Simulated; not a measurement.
Band-structure calculation, with input and output: Tl

Tl (P6/mmm, 3 atoms in the cell), computed with DFT, PBE, PAW with the program's default frozen-core files, scalar-relativistic, no spin polarisation.

It belongs to a series of runs on one base structure; here: volume scaled by 0.9, PAW files. Figures and captions count atoms from 1; the log counts them from 0 in places.

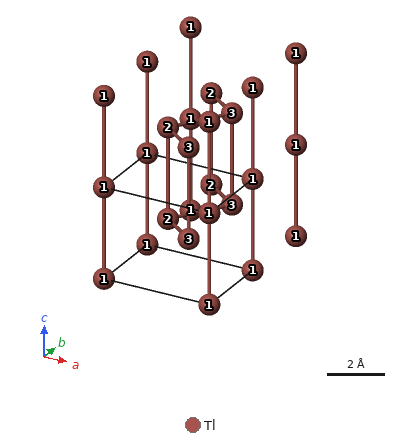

The structure as given in the input (ball-and-stick view of the cell of the calculation, repeated 1 × 2 × 2, seen slightly off an axis; atoms are numbered from 1 in the order of the input).

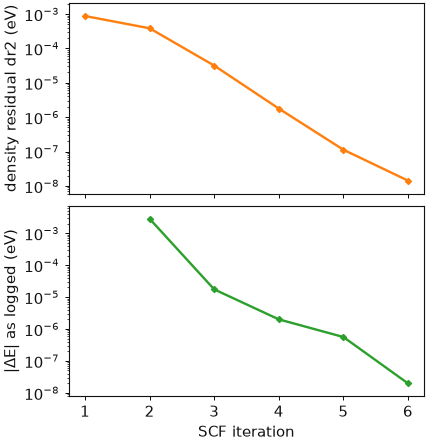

Convergence of the self-consistent field: density residual dr2 and size of the energy change against the SCF iteration. The residual falls at every step.

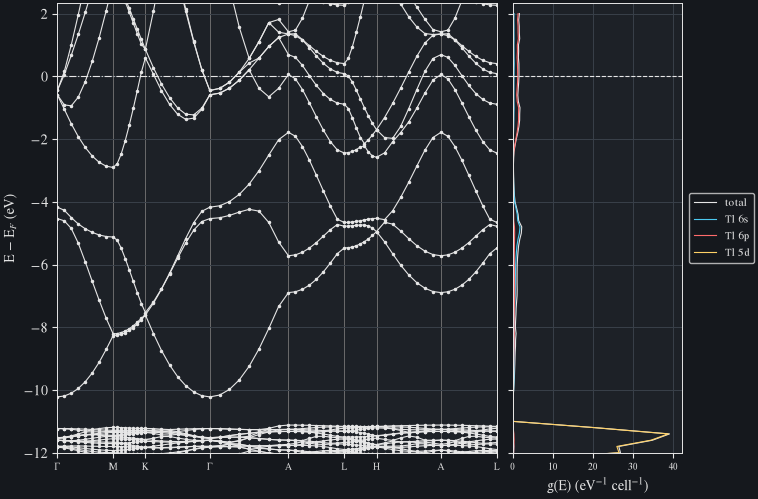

Band structure along Γ–M–K–Γ–A–L–H–A–L and density of states (projected on Löwdin-orthogonalised atomic shells), with energies from the Fermi level. Bands cross the Fermi level: a metal at this level of theory.

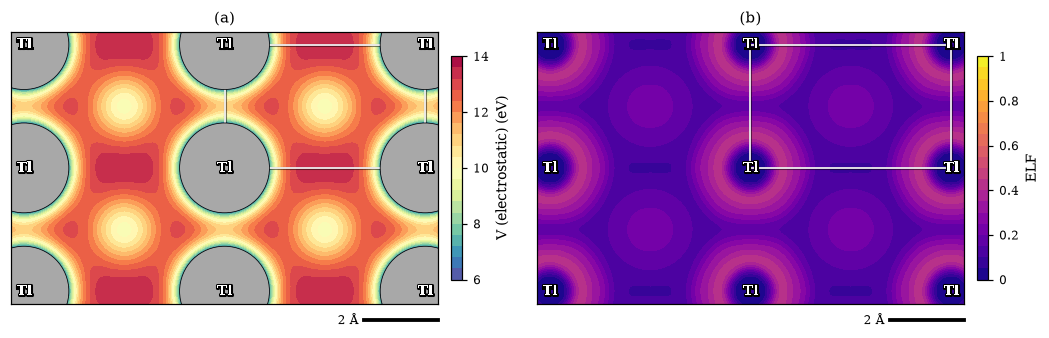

(a) electrostatic potential energy of an electron; (b) ELF on the (100) plane of the conventional cell. Grey discs, where drawn, cover atomic cores. The section cuts through Tl sites. Tl–Tl (3.34 Å): the ELF is about 0.15 at the midpoint (no localised pair between them). Outside the cores the potential energy rises away from the atoms and is highest about 2.3 Å from the nearest atoms; outside the discs it spans about 7 eV, and its zero is arbitrary. In a PAW calculation such maps are meaningful between the atoms, not at the nuclei.

The input that produced these results follows, with the program's output.

The input:
```yaml
crystal:
  lattice:
    - [5.4380835851, 0.0, 0.0]
    - [-2.7190417926, 4.7095185326, 0.0]
    - [0.0, 0.0, 3.3421778411]
  atoms:
    - { symbol: Tl, position: [0.0, 0.0, 0.0] }
    - { symbol: Tl, position: [0.3333333333, 0.6666666667, 0.5] }
    - { symbol: Tl, position: [0.6666666667, 0.3333333333, 0.5] }
kpoints:
  mp_grid: { grid: [7, 7, 10] }
  band_path:
    path:
      - [0.0, 0.0, 0.0]
      - [0.5, 0.0, 0.0]
      - [0.3333333333, 0.3333333333, 0.0]
      - [0.0, 0.0, 0.0]
      - [0.0, 0.0, 0.5]
      - [0.5, 0.0, 0.5]
      - [0.3333333333, 0.3333333333, 0.5]
      - [0.0, 0.0, 0.5]
      - [0.5, 0.0, 0.5]
    npoints: 8
scf:
  occupations: { method: fermi_dirac, width: 0.1 }
hamiltonian:
  xc: pbe
  pseudopotentials: { kind: paw }
output:
  forces: true
  stress: true
  eigenvalues: true
  populations: true
  dos: { projected: true, de: 0.2, e_range: [-14, 8] }
  write_density: true
  write_potential: true
  elf: true
  volumetric_format: npy
```

Launched with:
```bash
dft run input.yaml --threads 1 --pin off --max-ram 3072MiB --backend cpu --events-out ev --progress --plain --runs-dir out
```

What the program printed:
```
Engine: dft, aarch64-unknown-linux-gnu
Pseudopotentials: kind: paw
Pseudopotential: Tl, paw, valence charge 13, recommended cutoff 420 eV (normal), Tl.paw
Functional definition: PBE
  parameter kappa = 0.804
  parameter beta = 0.06672455060314922
  exchange = pbe_x(kappa = kappa, mu = beta*pi^2/3)
  correlation = pbe_c(beta = beta)
Crystal: 3 atoms, lattice volume = 85.596 Å³
Basis set: ecut = 420 eV, 1673 PW (Γ), exchange–correlation on 80×80×48 points (8 copies of the dense FFT grid, shifted against one another)
Bands: 24, of which v1, the nominal top of the filled ones, is band 20 counted from 1 (19 counted from 0)
Symmetry: 24 space group operations
Space group: P6/mmm (ITA 191), of the structure as read, at distance tolerance 4.4e-5 Å
k-points: 48 of 490
Non-local potential: Tl, projectors of the file, l = 0: 2, l = 1: 2, l = 2: 2, l = 3: 1
PAW form: soft (Blöchl's): semilocal exchange-correlation on the pseudo side does not see the compensation charge
PAW one-centre angular grid: Tl, 590 points (default); XC on 64 Gauss nodes
Initial density: superposition of atomic densities (neutral atoms: chi_scale 0, normalization atom), corrected by the library's trained network
Initial wavefunctions: pseudopotential atomic-orbital guess
Functional: x = pbe(κ = 0.804, μ = 0.2195149727645171), c = pbe(β = 0.06672455060314922)
SCF iter   1: F=—  HF=-34332.335163 eV  |F-HF|=—  |Δ(HF+E_count)|=         —  Δρ=7.20e-4  dr2=8.73e-4  ethr=1.77e-3  ⟨swp⟩=5.7  Hψ=5098  notcnv=0
preconditioner: auto → Kerker (q_TF=auto, 2.393 Å⁻¹)  [metal: Δε(μ)=0.065 eV  Ē_g=12.920 eV  σ=0.100 eV  W_gap=0.16  n_scr=26 (ndim 8)  ℏωp=25.1 eV  f_vac=0.000  D(μ)=1.08/eV (n_scr^D=6)]
SCF iter   2: F=—  HF=-34332.332336 eV  |F-HF|=—  |Δ(HF+E_count)|=   2.83e-3  Δρ=4.72e-4  dr2=3.84e-4  ethr=2.24e-6  ⟨swp⟩=2.1  Hψ=2256  notcnv=0
SCF iter   3: F=—  HF=-34332.332318 eV  |F-HF|=—  |Δ(HF+E_count)|=   1.74e-5  Δρ=1.21e-4  dr2=3.16e-5  ethr=9.85e-7  ⟨swp⟩=2.1  Hψ=1362  notcnv=0
SCF iter   4: F=—  HF=-34332.332316 eV  |F-HF|=—  |Δ(HF+E_count)|=   2.00e-6  Δρ=4.91e-5  dr2=1.78e-6  ethr=8.10e-8  ⟨swp⟩=2.4  Hψ=1677  notcnv=0
SCF iter   5: F=—  HF=-34332.332317 eV  |F-HF|=—  |Δ(HF+E_count)|=   5.60e-7  Δρ=1.07e-5  dr2=1.13e-7  ethr=4.57e-9  ⟨swp⟩=3.0  Hψ=2127  notcnv=0
SCF iter   6: F=-34332.332317 eV  HF=-34332.332317 eV  |F-HF|=1.89e-9  |Δ(HF+E_count)|=   1.98e-8  Δρ=3.75e-6  dr2=1.43e-8  ethr=2.56e-10  ⟨swp⟩=7.4  Hψ=6706  notcnv=0
SCF 1 converged in 6 iterations: F = -34332.332317 eV  dr2 = 1.43e-8
  greatest PAW one-centre occupation: 0.962 electrons in one spin orbital (limit 2), on the Tl atom at site 0 (counted from 0), in its partial waves of l = 2
NSCF: frozen V_eff on 65 k-points
SCF converged after 6 iterations
Free energy (F): -34332.332317 eV
Harris-Foulkes:  -34332.332317 eV  (|F-HF|=1.89e-9)
Internal energy: -34332.294148 eV  (E = F + TS)
E sigma→0 (E₀):  -34332.313232 eV
Entropy (-TS):   -0.038169 eV (-12.723 meV/atom)
Fermi energy:    10.592018 eV
--- Per-component energies (eV) ---
  E_band       = 24.317773
  E_kinetic    = 1002.206242
  E_local      = -2628.696801  (includes V_loc(G=0)·N_el)
  E_nonlocal   = 951.403924
  E_hartree    = 972.580270
  E_xc         = -692.852551
  E_vxc        = -427.375336  (∫ρ·V_xc dr)
  E_paw        = -30492.565840  (= ΣΔE_a)
  E_vpaw       = -818.376090  (= ΣTr[D̂ρ^β])
  E_aug_tail   = 0.000100  (compensation charges beyond the density's cutoff)
  E_ewald      = -3444.369491
  E_smearing   = -0.038169  (= −TS)
  E_closure    = -0.000000  (closes the sum)
  Σ components = -34332.332317   (vs F -34332.332317, Δ=0.00e0)
--- Forces (eV/Å), atoms counted from 1 ---
  atom   1  Tl     0.00000000     0.00000000     0.00000000
  atom   2  Tl    -0.00000000     0.00000000     0.00000000
  atom   3  Tl     0.00000000    -0.00000000    -0.00000000
  max |Σ_I F_I| component: 1.39e-17 eV/Å
--- Stress (GPa, compression-positive) ---
        3.557454       0.000000       0.000000
        0.000000       3.557454       0.000000
        0.000000       0.000000       3.508137
  P = ⅓ Tr σ = 3.5410 GPa (35.410 kbar)
--- Band table (eV; the first three rows and the last of 48) ---
  k-point 0: bands = ["-1.6020", "-1.2298", "-1.2158", "-1.2158", "-1.1997", "-1.0125", "-1.0125", "-1.0094", "-1.0094", "-0.9529", "-0.9529", "-0.9283", "-0.9283", "-0.6364", "-0.6364", "0.3721", "6.0569", "6.4207", "10.0023", "10.0023", "10.1410", "10.1410", "15.2120", "19.3807"]
  k-point 1: bands = ["-1.5527", "-1.2128", "-1.2128", "-1.1644", "-1.1468", "-1.1024", "-1.1024", "-1.0593", "-1.0593", "-0.9123", "-0.9123", "-0.8822", "-0.8822", "-0.6474", "-0.6474", "0.5244", "6.1230", "6.5347", "10.1407", "10.1407", "10.3109", "10.3109", "13.9313", "19.7859"]
  k-point 2: bands = ["-1.4284", "-1.2354", "-1.2354", "-1.1979", "-1.1979", "-1.1464", "-1.1464", "-1.0117", "-0.9912", "-0.9145", "-0.9145", "-0.8136", "-0.8136", "-0.6657", "-0.6657", "0.9923", "6.2865", "6.8865", "10.5321", "10.5321", "10.8058", "10.8058", "11.9082", "17.2407"]
  k-point 47: bands = ["-1.4664", "-1.4428", "-1.2674", "-1.2400", "-1.2174", "-1.2000", "-1.1219", "-1.0843", "-0.9906", "-0.8515", "-0.8331", "-0.6279", "-0.5964", "-0.5811", "-0.5590", "5.2642", "5.9884", "6.0094", "8.1927", "8.6222", "9.3398", "13.8197", "14.4311", "14.8225"]
--- Löwdin populations: 3 sites ---
  site symbol       q [e]
     0     Tl     12.9688
     1     Tl     12.9875
     2     Tl     12.9875
  spilling = 0.001445 (of n_electrons = 39.000000)
```

File dos.tsv:
```
# E-E_F[eV]	g_bin_mean(E)[states/eV]	N(E)
# format = dft-dos/2
# fermi_ev = 10.592018
# fermi_mp_grid = 7 7 10
# fermi_mp_shift = 0 0 0
# tetrahedron_fermi_ev = 10.539877
# g_bin_mean(E): the states in a bin one row spacing wide, centred on E, divided by that spacing. States that the method places at a single energy (under output.dos.method: tetrahedron, those of a tetrahedron whose four corners have one energy) are counted whole in the row whose bin holds that energy (on the edge of two bins, in the lower row). The sum of g_bin_mean over a run of rows, times the row spacing, is the number of states from half a spacing under the first of them to half a spacing over the last (a plain sum, not the trapezoid rule).
-14.000000	0.000000e0	0.000000e0
-13.800000	0.000000e0	0.000000e0
-13.600000	0.000000e0	0.000000e0
-13.400000	0.000000e0	0.000000e0
-13.200000	0.000000e0	0.000000e0
-13.000000	0.000000e0	0.000000e0
-12.800000	0.000000e0	0.000000e0
-12.600000	0.000000e0	0.000000e0
-12.400000	0.000000e0	0.000000e0
-12.200000	2.482091e0	0.000000e0
-12.000000	2.682367e1	2.868618e0
-11.800000	2.640537e1	8.660594e0
-11.600000	3.482802e1	1.535324e1
-11.400000	3.905037e1	2.126008e1
-11.200000	2.041047e1	2.942374e1
-11.000000	0.000000e0	3.000000e1
-10.800000	0.000000e0	3.000000e1
-10.600000	0.000000e0	3.000000e1
-10.400000	0.000000e0	3.000000e1
-10.200000	1.920262e-2	3.000002e1
-10.000000	1.918138e-1	3.002038e1
-9.800000	2.749773e-1	3.006711e1
-9.600000	3.571105e-1	3.013166e1
-9.400000	3.997716e-1	3.020730e1
-9.200000	4.547574e-1	3.029266e1
-9.000000	5.020701e-1	3.038876e1
-8.800000	5.521458e-1	3.049347e1
-8.600000	6.358284e-1	3.061279e1
-8.400000	6.523515e-1	3.074276e1
-8.200000	7.669053e-1	3.088311e1
-8.000000	6.055661e-1	3.102314e1
-7.800000	6.560011e-1	3.114549e1
-7.600000	7.409345e-1	3.128719e1
-7.400000	7.874528e-1	3.143850e1
-7.200000	8.978866e-1	3.160432e1
-7.000000	1.017883e0	3.180066e1
-6.800000	1.050528e0	3.200901e1
-6.600000	1.022655e0	3.221508e1
-6.400000	1.020082e0	3.241916e1
-6.200000	1.033427e0	3.262399e1
-6.000000	1.058782e0	3.283261e1
-5.800000	1.137537e0	3.304949e1
-5.600000	1.256445e0	3.328990e1
-5.400000	1.410019e0	3.355492e1
-5.200000	1.685899e0	3.385881e1
-5.000000	2.079342e0	3.423549e1
-4.800000	2.190488e0	3.468964e1
-4.600000	1.423151e0	3.504066e1
-4.400000	1.274379e0	3.530983e1
-4.200000	9.126954e-1	3.553372e1
-4.000000	5.180074e-1	3.567096e1
-3.800000	3.614905e-1	3.575597e1
-3.600000	2.721043e-1	3.581870e1
-3.400000	2.086603e-1	3.586609e1
-3.200000	1.639380e-1	3.590301e1
-3.000000	1.311891e-1	3.593231e1
-2.800000	1.231338e-1	3.595610e1
-2.600000	1.755560e-1	3.598559e1
-2.400000	2.582066e-1	3.602616e1
-2.200000	5.173592e-1	3.610102e1
-2.000000	8.246561e-1	3.623082e1
-1.800000	1.187321e0	3.643795e1
-1.600000	1.473851e0	3.670056e1
-1.400000	1.662585e0	3.702366e1
-1.200000	1.677114e0	3.735338e1
-1.000000	1.749566e0	3.771239e1
-0.800000	1.340517e0	3.801440e1
-0.600000	1.207842e0	3.826308e1
-0.400000	1.309640e0	3.851047e1
-0.200000	1.423054e0	3.878751e1
0.000000	1.498158e0	3.907727e1
0.200000	1.491502e0	3.937711e1
0.400000	1.482277e0	3.968393e1
0.600000	1.356332e0	3.996121e1
0.800000	1.416955e0	4.024367e1
1.000000	1.379843e0	4.051576e1
1.200000	1.673638e0	4.081961e1
1.400000	1.579324e0	4.114846e1
1.600000	1.568152e0	4.146668e1
1.800000	1.436806e0	4.176165e1
2.000000	1.600002e0	4.206852e1
2.200000	1.541670e0	4.237837e1
2.400000	1.695752e0	4.272858e1
2.600000	1.574285e0	4.303255e1
2.800000	1.796409e0	4.335550e1
3.000000	1.852076e0	4.373856e1
3.200000	1.626145e0	4.408552e1
3.400000	1.541093e0	4.439993e1
3.600000	1.483581e0	4.470215e1
3.800000	1.438164e0	4.499601e1
4.000000	1.355598e0	4.527622e1
4.200000	1.478872e0	4.554250e1
4.400000	1.781250e0	4.588053e1
4.600000	1.712623e0	4.623449e1
4.800000	1.479673e0	4.655660e1
5.000000	1.288034e0	4.683273e1
5.200000	8.500198e-1	4.704976e1
5.400000	6.691744e-1	4.719501e1
5.600000	6.214648e-1	4.732319e1
5.800000	5.982867e-1	4.744500e1
6.000000	6.372274e-1	4.756683e1
6.200000	5.629146e-1	4.769329e1
6.400000	3.214688e-1	4.778097e1
6.600000	2.001299e-1	4.783046e1
6.800000	1.277806e-1	4.786319e1
7.000000	8.862389e-2	4.788336e1
7.200000	7.797820e-2	4.789982e1
7.400000	7.093051e-2	4.791470e1
7.600000	6.420588e-2	4.792820e1
7.800000	5.778030e-2	4.794039e1
8.000000	5.165377e-2	4.795133e1
```

File rho_z.tsv:
```
# z_ang	rho[e/angstrom^3]
# format = dft-planar-average/11
# lattice	5.438083585	0.000000000	0.000000000
# lattice	-2.719041793	4.709518533	0.000000000
# lattice	0.000000000	0.000000000	3.342177841
# sites	3
# site	81	0.000000000	0.000000000	0.000000000
# site	81	-0.000000000	3.139679022	1.671088921
# site	81	2.719041793	1.569839511	1.671088921
0.000000	4.507573e-1
0.139257	4.323238e-1
0.278515	3.860057e-1
0.417772	3.311073e-1
0.557030	2.863253e-1
0.696287	2.665222e-1
0.835544	2.825203e-1
0.974802	3.403209e-1
1.114059	4.381567e-1
1.253317	5.638877e-1
1.392574	6.952874e-1
1.531832	7.996203e-1
1.671089	8.402162e-1
1.810346	7.996203e-1
1.949604	6.952874e-1
2.088861	5.638877e-1
2.228119	4.381567e-1
2.367376	3.403209e-1
2.506633	2.825203e-1
2.645891	2.665222e-1
2.785148	2.863253e-1
2.924406	3.311073e-1
3.063663	3.860057e-1
3.202920	4.323238e-1
```

File v_z.tsv:
```
# z_ang	v_es[eV]	v_tot[eV]
# format = dft-planar-average/11
# xc	pbe
# density_cutoff_ev	1680
# datasets	Tl=:simpson_from_first_knot:soft
# lattice	5.438083585	0.000000000	0.000000000
# lattice	-2.719041793	4.709518533	0.000000000
# lattice	0.000000000	0.000000000	3.342177841
# sites	3
# site	81	0.000000000	0.000000000	0.000000000
# site	81	-0.000000000	3.139679022	1.671088921
# site	81	2.719041793	1.569839511	1.671088921
0.000000	6.967849e0	-2.428004e0
0.139257	6.996374e0	-2.322219e0
0.278515	7.091707e0	-2.140726e0
0.417772	7.257231e0	-1.966539e0
0.557030	7.455136e0	-1.821951e0
0.696287	7.475578e0	-1.962275e0
0.835544	6.894477e0	-2.837741e0
0.974802	5.609462e0	-4.559375e0
1.114059	4.041271e0	-6.653902e0
1.253317	2.684139e0	-8.535768e0
1.392574	1.740049e0	-9.904539e0
1.531832	1.210541e0	-1.072812e1
1.671089	1.044443e0	-1.101195e1
1.810346	1.210541e0	-1.072812e1
1.949604	1.740049e0	-9.904539e0
2.088861	2.684139e0	-8.535768e0
2.228119	4.041271e0	-6.653902e0
2.367376	5.609462e0	-4.559375e0
2.506633	6.894477e0	-2.837741e0
2.645891	7.475578e0	-1.962275e0
2.785148	7.455136e0	-1.821951e0
2.924406	7.257231e0	-1.966539e0
3.063663	7.091707e0	-2.140726e0
3.202920	6.996374e0	-2.322219e0
```

Summary:

| quantity | value |
| --- | --- |
| outcome | converged |
| space group (tolerance 0.01 Å) | P6/mmm (191) |
| electrons treated | 39 |
| free energy | −34332.3323 eV |
| Fermi energy | 10.592 eV |
| pressure | 3.54 GPa |
| electronic character | metal |
| largest force (length of the vector) | under 0.001 eV/Å |
| hardware | 1 thread of Arm Neoverse V2, 24 GiB of memory available, shared host |
| wall time | 6.5 s |
| peak memory | 0.36 GiB |

Spin–orbit coupling is left out, which matters for Tl.
